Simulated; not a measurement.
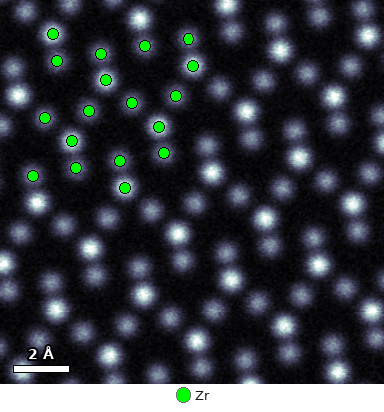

HAADF-like image of Zr (Pm-3n, No. 223) along [211]. Simulation: incoherent imaging, intensity Z^1.7 per atom, probe width 0.57 Å, thin sample. The display is stretched by a gamma of 0.8; percentages refer to the linear signal. Shot noise and a slight drift were added. Atomic positions: coordinates from a relaxation with DFT, PBEsol, plane waves (420 eV) with PAW, scalar-relativistic; the starting structure was generated, so it need not be a known form of this composition.

Coloured dots in one corner mark the columns of the model.

Question: Interpret the image.

Answer: The columns repeat on a rectangular net of 3.24 × 3.97 Å (plane group p2mg). The brightest columns hold 2 Zr per repeat; in falling brightness follow 1 Zr (about 50 %). Brightness is counted from the darkest point of the image. The closest visible columns (Zr and Zr) are 0.99 Å apart in projection. Along the beam the structure repeats every 13.74 Å (by the cell; the image doesn't show it).

Time and hardware: the PBEsol relaxation behind this (8 atoms in its input) took 9.5 s (wall time) on 4 threads of Arm Neoverse V1, with a peak memory of 0.62 GiB. The host was shared with other jobs. The program was a development build.
